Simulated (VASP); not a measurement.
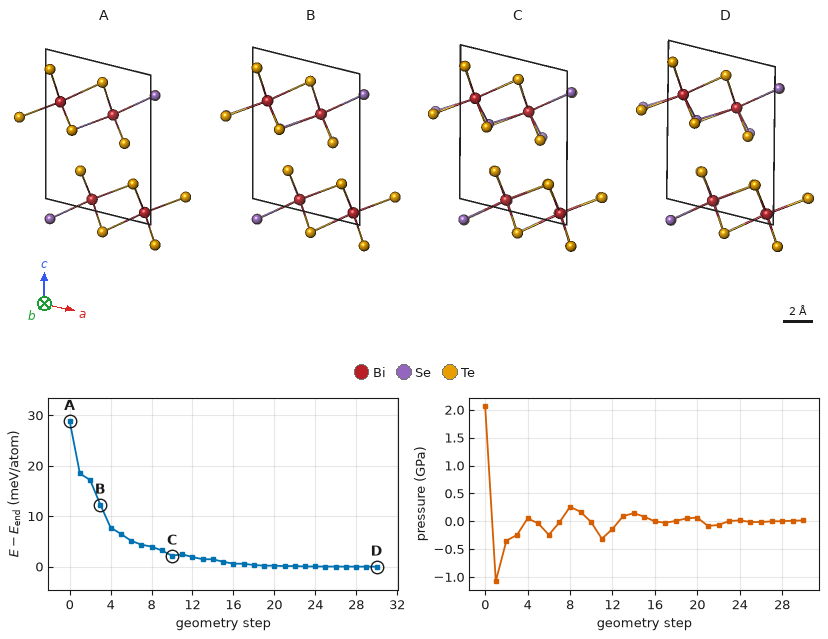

Frames of a relaxation of a crystal of Bi₆Te₇Se₂ (a generated structure, set up in Cm), marked on the history of the run. A ball-and-stick model of the conventional cell (2 times the calculation's cell) (origin shifted), seen along the b axis. Lengths and directions refer to the drawn axes.

The run lets cell and atoms move.

Level of theory: Kohn-Sham DFT of a periodic cell, PBE, VASP PAW PBE potentials, recommended in VASP.

Input file:
```
PREC = Accurate ; ENCUT = 600
EDIFF = 1E-6 ; ISMEAR = 0
SIGMA = 0.03 ; LREAL = False
LASPH = True ; NELM = 80
ALGO = Normal ; ISIF = 3
LWAVE = False ; LCHARG = False
GGA = PE ; IBRION = 2
NSW = 90 ; EDIFFG = -0.01
KPAR = 4
```

Run as
```bash
cat potpaw_PBE.64/Bi_d/POTCAR potpaw_PBE.64/Se/POTCAR potpaw_PBE.64/Te/POTCAR > POTCAR
mpirun -np 4 vasp_std > vasp.out
```

Describe the path.

Answer. A Se atom moves most relative to the cell: 0.45 Å along [1 0 2]. Largest moves by element: Se 0.45 Å, Te 0.22 Å, Bi 0.16 Å. Cell: a 7.500 → 7.598 Å (+1.3 %), b 12.991 → 13.162 Å (+1.3 %), c 10.343 → 10.943 Å (+5.8 %), β 104.0° → 103.3°. Volume +8.9 %. Near-neighbour distances that change, for instance: Se–Te 3.592 → 4.312 Å, Se–Te 3.592 → 4.244 Å, Te–Te 3.592 → 4.049 Å, Te–Te 3.592 → 4.018 Å. Bond angles that change, for instance: Bi–Se–Bi 91.0° → 97.3°, Se–Bi–Te 91.0° → 96.7°, Se–Bi–Se 175.8° → 172.1°. The space group stays Cm (No. 8). The energy falls by 28.9 meV per atom in 30 geometry steps. The largest force component goes from 0.86 to 0.0052 eV/Å. Pressure: 2.06 GPa at the start and 0.02 GPa at the end. From step 0 to 3: a Se atom moves most (0.08 Å), volume +4.6 %, energy −16.6 meV per atom. From step 3 to 10: a Se atom moves most (0.24 Å), volume +1.5 %, energy −10.1 meV per atom. From step 10 to 30: Se and Te atoms move most (0.12 Å), volume +2.6 %, energy −2.2 meV per atom.

```tsv
step	E − E(0), meV/atom	largest force component, eV/Å	pressure, GPa	volume, Å³/atom
0	0.00	0.8572	2.06	32.594
1	-10.39	0.9414	-1.08	34.613
2	-11.70	0.9191	-0.35	34.085
3	-16.59	0.6880	-0.24	34.101
4	-21.11	0.2245	0.05	34.133
5	-22.37	0.1585	-0.04	34.213
6	-23.73	0.2034	-0.24	34.418
7	-24.51	0.1794	-0.02	34.314
8	-24.90	0.1539	0.26	34.189
9	-25.66	0.1372	0.17	34.323
10	-26.71	0.1015	-0.02	34.621
11	-26.44	0.2006	-0.31	35.221
12	-26.96	0.1156	-0.14	34.867
13	-27.39	0.1084	0.09	34.820
14	-27.41	0.1127	0.15	34.810
15	-27.91	0.0817	0.08	34.944
16	-28.27	0.0925	0.00	35.147
17	-28.30	0.0962	-0.03	35.211
18	-28.55	0.0532	0.01	35.253
19	-28.67	0.0411	0.05	35.298
21	-28.75	0.0575	-0.08	35.474
22	-28.75	0.0547	-0.07	35.452
23	-28.83	0.0262	0.01	35.460
24	-28.83	0.0300	0.02	35.461
25	-28.85	0.0118	-0.01	35.496
26	-28.85	0.0128	-0.01	35.499
27	-28.86	0.0166	0.00	35.499
28	-28.86	0.0171	0.00	35.499
29	-28.87	0.0093	0.01	35.503
30	-28.87	0.0052	0.02	35.507
```

Run time: the PBE cell relaxation behind this (15 atoms in its input) took 1.8 h (wall time) on 4 MPI ranks of Intel Xeon 6975P-C (Granite Rapids). The host was shared with other jobs.
